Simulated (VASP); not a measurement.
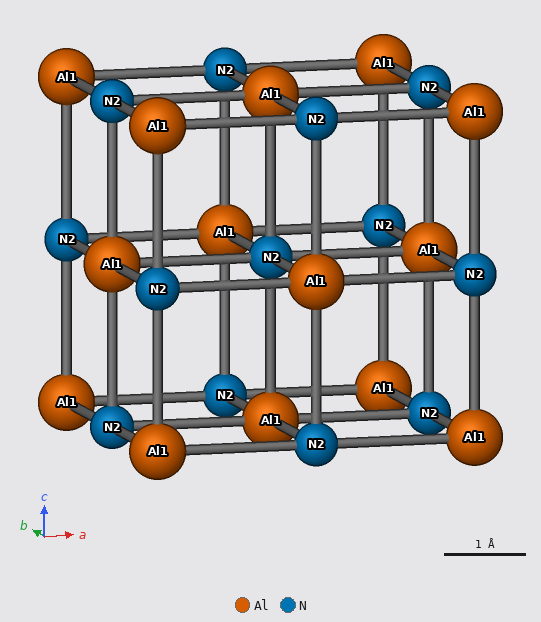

*The input geometry (ball-and-stick view of the cell 4 times as large as that of the calculation, set on its symmetry axes, seen slightly off an axis; atoms are numbered from 1 in the order of the input).*

Geometry relaxation of AlN

System: AlN (2 atoms in the cell).
Method: DFT, PBEsol, plane waves, PAW (VASP 6.6.1).

The structure was built on a prototype by a generator. The geometry comes from this level: PBE.

INCAR:
```
ENCUT = 600.000000
SIGMA = 0.020000
EDIFF = 1.00e-07
EDIFFG = -5.00e-03
GGA = PS
PREC = Accurate
IBRION = 2
ISIF = 3
ISMEAR = -1
NBANDS = 11
NELM = 120
NSW = 40
LASPH = .TRUE.
LCHARG = .FALSE.
LWAVE = .FALSE.
LREAL = .FALSE.
```

KPOINTS:
```
KPOINTS created by Atomic Simulation Environment
0
Gamma
10 10 10
0 0 0
```

POSCAR:
```
Al N
 1.0000000000000000
    -0.0000000000000000    2.0352516416763575    2.0352516416763575
     2.0352516416763575    0.0000000000000000    2.0352516416763575
     2.0352516416763575    2.0352516416763575   -0.0000000000000000
 Al  N
   1   1
Cartesian
  0.0000000000000000  0.0000000000000000  0.0000000000000000
  2.0352516416763575  2.0352516416763575  2.0352516416763575
```

Machine: 1 CPU thread, shared host.

Launched with:
```bash
mpirun -np 1 vasp_std
```

OSZICAR:
```
N       E                     dE             d eps       ncg     rms          rms(c)
DAV:   1     0.142003587541E+02    0.14200E+02   -0.42797E+03  1042   0.704E+02
DAV:   2    -0.161068732448E+02   -0.30307E+02   -0.29108E+02  1297   0.159E+02
DAV:   3    -0.170387359890E+02   -0.93186E+00   -0.93027E+00  1246   0.254E+01
DAV:   4    -0.170425930515E+02   -0.38571E-02   -0.38568E-02  1192   0.177E+00
DAV:   5    -0.170426282494E+02   -0.35198E-04   -0.35197E-04  1242   0.160E-01    0.719E+00
DAV:   6    -0.154843490515E+02    0.15583E+01   -0.68214E+00  1184   0.142E+01    0.266E+00
DAV:   7    -0.154599067932E+02    0.24442E-01   -0.15374E-01  1169   0.285E+00    0.171E+00
DAV:   8    -0.154464348161E+02    0.13472E-01   -0.14451E-02  1097   0.117E+00    0.337E-01
DAV:   9    -0.154461170568E+02    0.31776E-03   -0.13893E-03  1205   0.234E-01    0.152E-01
DAV:  10    -0.154461411387E+02   -0.24082E-04   -0.74358E-05  1154   0.629E-02    0.348E-02
DAV:  11    -0.154461376889E+02    0.34498E-05   -0.89109E-06  1226   0.182E-02    0.617E-03
DAV:  12    -0.154461374595E+02    0.22949E-06   -0.32650E-07  1057   0.494E-03    0.104E-03
DAV:  13    -0.154461374372E+02    0.22284E-07   -0.35440E-09   634   0.411E-04
   1 F= -.15446137E+02 E0= -.15446137E+02  d E =-.154461E+02
       N       E                     dE             d eps       ncg     rms          rms(c)
DAV:   1    -0.154756824126E+02   -0.29545E-01   -0.72598E-01  1058   0.629E+00    0.121E+00
DAV:   2    -0.154472510831E+02    0.28431E-01   -0.11984E-01  1142   0.215E+00    0.307E-01
DAV:   3    -0.154468170189E+02    0.43406E-03   -0.45537E-03  1103   0.530E-01    0.931E-02
DAV:   4    -0.154466579605E+02    0.15906E-03   -0.11886E-04  1106   0.805E-02    0.469E-02
DAV:   5    -0.154466293989E+02    0.28562E-04   -0.22357E-05  1124   0.340E-02    0.213E-02
DAV:   6    -0.154466294502E+02   -0.51328E-07   -0.15251E-07  1192   0.342E-03
   2 F= -.15446629E+02 E0= -.15446629E+02  d E =-.492013E-03
       N       E                     dE             d eps       ncg     rms          rms(c)
DAV:   1    -0.154581791427E+02   -0.11550E-01   -0.16772E-01  1049   0.298E+00    0.585E-01
DAV:   2    -0.154514710569E+02    0.67081E-02   -0.29461E-02  1112   0.105E+00    0.141E-01
DAV:   3    -0.154513866177E+02    0.84439E-04   -0.97815E-04  1118   0.248E-01    0.435E-02
DAV:   4    -0.154513503988E+02    0.36219E-04   -0.26511E-05  1112   0.377E-02    0.209E-02
DAV:   5    -0.154513439706E+02    0.64281E-05   -0.49276E-06  1124   0.158E-02    0.101E-02
DAV:   6    -0.154513438652E+02    0.10541E-06   -0.36046E-08   704   0.170E-03    0.359E-03
DAV:   7    -0.154513437926E+02    0.72626E-07   -0.80151E-08   565   0.171E-03
   3 F= -.15451344E+02 E0= -.15451344E+02  d E =-.520636E-02
```

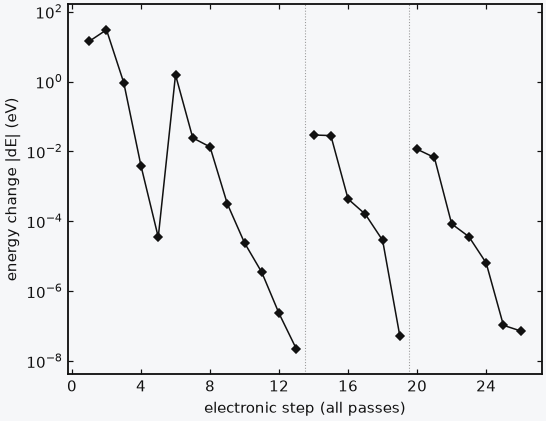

*Convergence of the self-consistent field: energy change |dE| against the electronic step. Each stretch between dotted lines is the SCF of one geometry step of a relaxation.*

The 3 ionic steps take 6 to 13 electronic steps each. The density is held fixed in the first few steps, and dE rises again when its update begins.

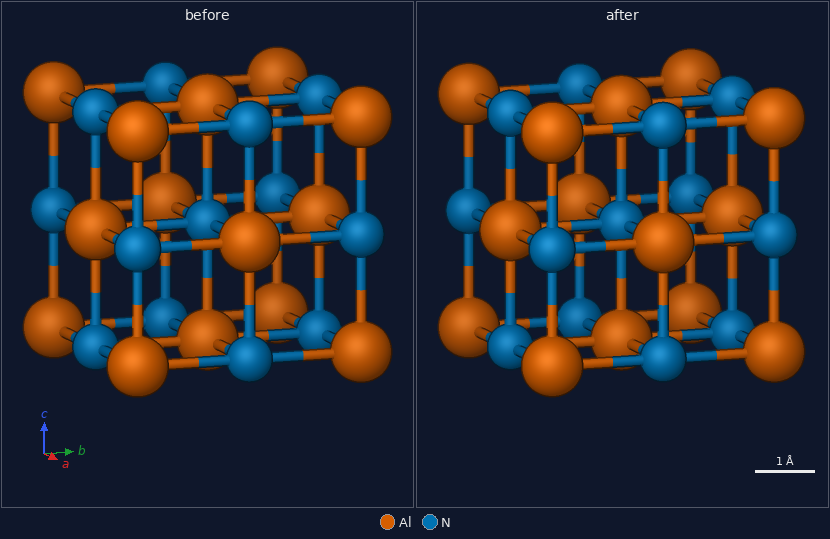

*Before (left) and after (right) the relaxation, at one scale (ball-and-stick view of the cell 4 times as large as that of the calculation, set on its symmetry axes, seen slightly off an axis).*

The atoms keep their places relative to the cell (all moves are under 0.005 Å). The drawn cell changes as follows: a = b = c 4.071 → 4.044 Å (−0.7 %); the volume changes by −1.9 %. Among the contacts that change: Al1–N2 2.035 → 2.022 Å. The space group stays Fm-3m (No. 225). (Atoms are counted from 1 in the order of the input.)

Parts of OUTCAR:
```
k-points           NKPTS =     47   k-points in BZ     NKDIM =     47   number of bands    NBANDS=     11

   NELECT =       8.0000    total number of electrons

   dimension x,y,z NGX =    24 NGY =   24 NGZ =   24
   dimension x,y,z NGXF=    48 NGYF=   48 NGZF=   48

  energy-cutoff  :      600.00
  volume of cell :       16.53
      direct lattice vectors                 reciprocal lattice vectors
    -0.000000000  2.021947792  2.021947792    -0.247286306  0.247286306  0.247286306
     2.021947792  0.000000000  2.021947792     0.247286306 -0.247286306  0.247286306
     2.021947792  2.021947792 -0.000000000     0.247286306  0.247286306 -0.247286306

 k-points in reciprocal lattice and weights: KPOINTS created by Atomic Simulation Env
   0.00000000  0.00000000  0.00000000       0.001
   0.10000000  0.00000000  0.00000000       0.008
   0.20000000  0.00000000  0.00000000       0.008
   0.30000000  0.00000000  0.00000000       0.008
   0.40000000  0.00000000  0.00000000       0.008
   0.50000000  0.00000000  0.00000000       0.004
   0.10000000  0.10000000  0.00000000       0.006
   0.20000000  0.10000000  0.00000000       0.024
   0.30000000  0.10000000  0.00000000       0.024
   0.40000000  0.10000000  0.00000000       0.024
   0.50000000  0.10000000  0.00000000       0.024
  -0.40000000  0.10000000  0.00000000       0.024
  -0.30000000  0.10000000  0.00000000       0.024
  -0.20000000  0.10000000  0.00000000       0.024
  -0.10000000  0.10000000  0.00000000       0.012
   0.20000000  0.20000000  0.00000000       0.006
   0.30000000  0.20000000  0.00000000       0.024
   0.40000000  0.20000000  0.00000000       0.024
   0.50000000  0.20000000  0.00000000       0.024
  -0.40000000  0.20000000  0.00000000       0.024
  -0.30000000  0.20000000  0.00000000       0.024
  -0.20000000  0.20000000  0.00000000       0.012
   0.30000000  0.30000000  0.00000000       0.006
   0.40000000  0.30000000  0.00000000       0.024
   0.50000000  0.30000000  0.00000000       0.024
  -0.40000000  0.30000000  0.00000000       0.024
  -0.30000000  0.30000000  0.00000000       0.012
   0.40000000  0.40000000  0.00000000       0.006
   0.50000000  0.40000000  0.00000000       0.024
  -0.40000000  0.40000000  0.00000000       0.012
   0.50000000  0.50000000  0.00000000       0.003
   0.30000000  0.20000000  0.10000000       0.024
   0.40000000  0.20000000  0.10000000       0.048
   0.50000000  0.20000000  0.10000000       0.048
  -0.40000000  0.20000000  0.10000000       0.024
   0.40000000  0.30000000  0.10000000       0.024
   0.50000000  0.30000000  0.10000000       0.048
  -0.40000000  0.30000000  0.10000000       0.048
  -0.30000000  0.30000000  0.10000000       0.048
  -0.20000000  0.30000000  0.10000000       0.024
   0.50000000  0.40000000  0.10000000       0.024
  -0.40000000  0.40000000  0.10000000       0.048
  -0.30000000  0.40000000  0.10000000       0.024
  -0.40000000  0.50000000  0.10000000       0.012
  -0.40000000  0.40000000  0.20000000       0.024
  -0.30000000  0.40000000  0.20000000       0.024
  -0.30000000  0.50000000  0.20000000       0.012

 E-fermi :  10.3853

 k-point     1 :       0.0000    0.0000    0.0000
  band No.  band energies     occupation
      1      -7.6661      2.00000
      2       9.8808      2.00000
      3       9.8808      2.00000
      4       9.8808      2.00000
      5      15.5445      0.00000
      6      21.9051      0.00000
      7      21.9051      0.00000
      8      21.9051      0.00000
      9      26.9829      0.00000
     10      27.5651      0.00000
     11      27.5651      0.00000

 k-point     2 :       0.1000    0.0000    0.0000
  band No.  band energies     occupation
      1      -7.4597      2.00000
      2       8.8577      2.00000
      3       9.7566      2.00000
      4       9.7566      2.00000
      5      16.1660      0.00000
      6      21.0016      0.00000
      7      22.2067      0.00000
      8      22.2067      0.00000
      9      25.9911      0.00000
     10      25.9911      0.00000
     11      27.9998      0.00000

 k-point     3 :       0.2000    0.0000    0.0000
  band No.  band energies     occupation
      1      -6.8588      2.00000
      2       6.7040      2.00000
      3       9.4558      2.00000
      4       9.4558      2.00000
      5      16.7748      0.00000
      6      20.5389      0.00000
      7      22.4021      0.00000
      8      22.4021      0.00000
      9      25.3933      0.00000
     10      25.3933      0.00000
     11      27.3550      0.00000

 k-point     4 :       0.3000    0.0000    0.0000
  band No.  band energies     occupation
      1      -5.9359      2.00000
      2       4.3598      2.00000
      3       9.1231      2.00000
      4       9.1231      2.00000
      5      16.4706      0.00000
      6      21.5288      0.00000
      7      21.6826      0.00000
      8      21.6826      0.00000
      9      26.5179      0.00000
     10      26.8698      0.00000
     11      26.8698      0.00000

 k-point     5 :       0.4000    0.0000    0.0000
  band No.  band energies     occupation
      1      -4.9054      2.00000
      2       2.3834      2.00000
      3       8.8788      2.00000
      4       8.8788      2.00000
      5      16.0686      0.00000
      6      21.0196      0.00000
      7      21.0196      0.00000
      8      22.6820      0.00000
      9      25.9716      0.00000
     10      29.0853      0.00000
     11      29.0853      0.00000

 [... the levels of 41 k-points are left out ...]

 k-point    47 :      -0.3000    0.5000    0.2000
  band No.  band energies     occupation
      1      -3.2222      2.00000
      2       3.5311      2.00000
      3       4.8074      2.00000
      4       6.0301      2.00000
      5      17.4307      0.00000
      6      19.0447      0.00000
      7      21.7474      0.00000
      8      22.6495      0.00000
      9      28.1978      0.00000
     10      30.2961      0.00000
     11      34.8346      0.00000

  Total       -0.0003329     -0.0003329     -0.0003329      0.0000000     -0.0000000      0.0000000
  in kB       -0.0322647     -0.0322647     -0.0322647      0.0000000     -0.0000000      0.0000000
  external PRESSURE =      -0.0322647 kB  Pullay stress =       0.0000000 kB

 POSITION                                       TOTAL-FORCE (eV/Angst)
 -----------------------------------------------------------------------------------
      0.00000      0.00000      0.00000         0.000000      0.000000     -0.000000
      2.02195      2.02195      2.02195        -0.000000     -0.000000      0.000000
 -----------------------------------------------------------------------------------
    total drift:                               -0.000000     -0.000000      0.000000

  FREE ENERGIE OF THE ION-ELECTRON SYSTEM (eV)
  ---------------------------------------------------
  free  energy   TOTEN  =       -15.4513437926 eV

  energy  without entropy=      -15.4513437926  energy(sigma->0) =      -15.45134379
```

CONTCAR:
```
Al N
   1.00000000000000
    -0.0000000000000000    2.0219477919957942    2.0219477919957942
     2.0219477919957942    0.0000000000000000    2.0219477919957942
     2.0219477919957942    2.0219477919957942   -0.0000000000000000
  Al              N
     1     1
Direct
     0.0000000000000000    0.0000000000000000    0.0000000000000000
     0.5000000000000000    0.5000000000000000    0.5000000000000000

  0.00000000E+00  0.00000000E+00  0.00000000E+00
  0.00000000E+00  0.00000000E+00  0.00000000E+00
```

Key numbers:

```tsv
quantity	value
outcome	converged
space group (tolerance 0.01 Å)	Fm-3m (225)
electrons treated	8
free energy	−15.4513 eV
Fermi energy	10.385 eV
pressure	0.00 GPa
final volume	16.53 Å³
largest force (length of the vector) at the end	under 0.001 eV/Å
final cell	a = 2.859 Å, b = 2.859 Å, c = 2.859 Å, α = 60.00°, β = 60.00°, γ = 60.00°
wall time	15 s
peak memory	0.14 GiB
```

Hardware used: one MPI rank of Intel Xeon Platinum 8488C. The machine was shared with other jobs.
